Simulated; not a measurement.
System: KBr, space group Fm-3m (No. 225) (one of a set of cubic test structures, which need not be the stable phase).

How it was computed, with a development build: equation of state of a cubic crystal from periodic Kohn-Sham density functional theory without spin, third-order Birch-Murnaghan fit to the free energies; pressure corrected for the finite basis. Level: HSE06.

| setting | value |
| --- | --- |
| structure type | rock salt |
| atoms in cell | 2 |
| space group number | 225 |
| lattice centring | face-centred primitive |
| k mesh | 4×4×4 |
| occupation method | Fermi–Dirac |
| occupation width | 0.05 eV |
| wave cutoff | 700 eV |
| datasets | hard PAW |
| density tolerance | 1e-10 eV |
| bands | 17 |
| density cutoff ratio | 4 |
| search for lower states | default |
| exchange singularity | regularized |

What does the calculation give for the energy above the lowest point and pressure against volume? The volume takes the values 34.59, 35.72, 36.84, 37.97, 39.10 Å³/atom.

A third-order Birch–Murnaghan fit gives V0 = 37.02 Å³/atom, B0 = 14.2 GPa and B′ = 4.9. The energy above the lowest point is 8.11 meV/atom at volume 34.59 Å³/atom and 4.59 meV/atom at 39.10 Å³/atom; the lowest computed point is at volume 36.84 Å³/atom (0.00 meV/atom). The pressure falls from 1.145 GPa at volume 34.59 Å³/atom to −0.680 GPa at 39.10 Å³/atom, and changes sign near 37.0 Å³/atom.

```
volume (Å³/atom)  energy above the lowest point (meV/atom)  pressure (GPa)
           34.59                                      8.11           1.145
           35.72                                      2.17           0.560
           36.84                                      0.00           0.070
           37.97                                      0.98          -0.340
           39.10                                      4.59          -0.680
```

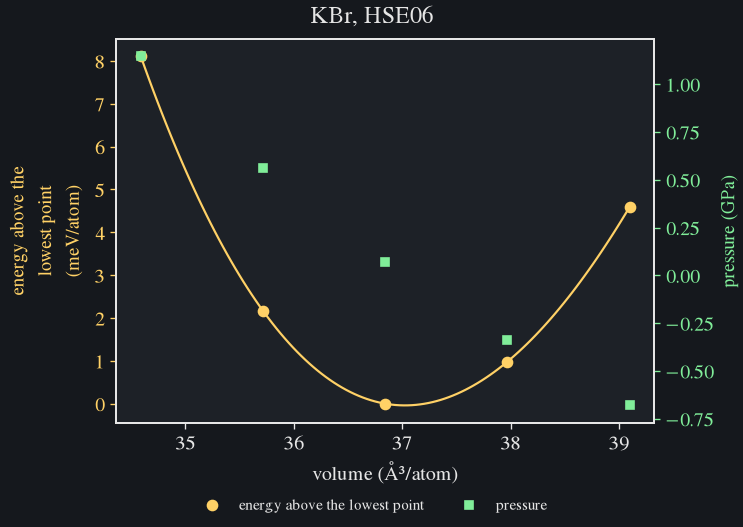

Caveats: pseudopotentials made with PBE, not this functional.
